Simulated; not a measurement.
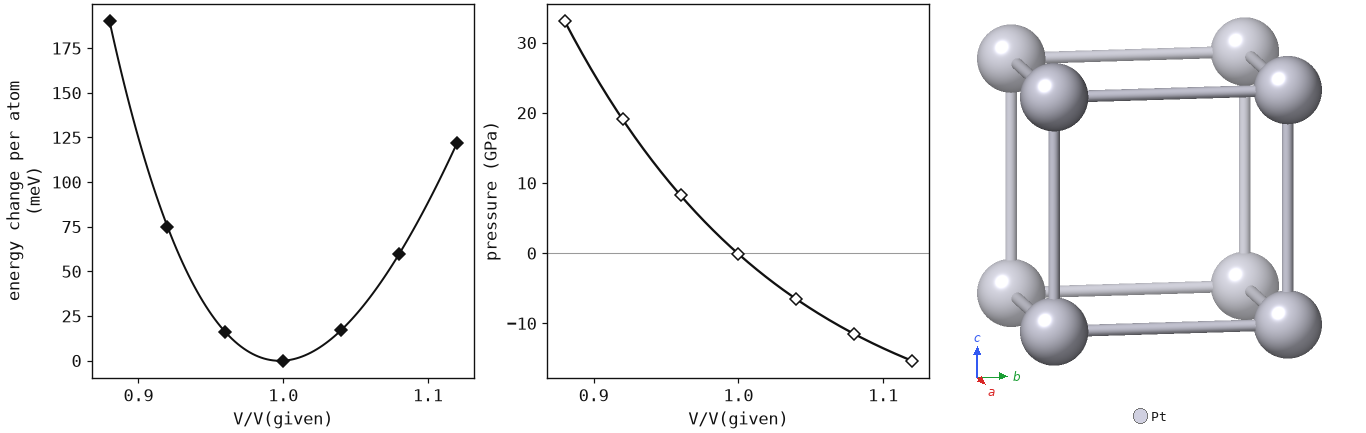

The plot gives the computed energy change per atom and pressure against V/V(given) for Pt, space group Pm-3m (No. 221). The conventional cell is drawn beside the plot.

Starting cell:
```
Pt
1.0
     2.62555    0.00000    0.00000
     0.00000    2.62555    0.00000
     0.00000    0.00000    2.62555
Pt
1
Direct
  0.00000 0.00000 0.00000
```

How it was computed, with an electronic-structure code: plane-wave DFT, scalar-relativistic PAW made under PBE with cores redone for the functional, no dispersion; the given relaxed cell is scaled uniformly, energy at zero smearing counts from the unscaled cell, pressure at the given Fermi-Dirac smearing is positive in compression. Level: PBE, no spin polarisation.

- wave cutoff: 420 eV
- smearing width: 0.1 eV
- k mesh: 13×13×13

V(given) is 18.10 Å³/atom.

Question: How stiff is the solid, and where is its volume at rest?

Answer: A third-order Birch–Murnaghan fit gives V0 = 18.06 Å³/atom, B0 = 185 GPa and B′ = 5.5.

Question: Read off the course of the pressure.

Answer: It falls from 33.03 GPa at V/V(given) 0.88 to −15.35 GPa at 1.12, and changes sign near 1.00.

Run times: 7 timed runs behind this (PBE equation of state) needed 1.3 to 3 s of wall time each (median 2 s), on one thread of Intel Xeon Platinum 8259CL (Skylake/Cascade Lake). Launch command: `dft run input.yaml --threads 1 --pin off --max-ram 3584MiB --backend cpu --events-out ev --progress --plain --runs-dir out`. The hosts were shared with other jobs. The program was a development build.
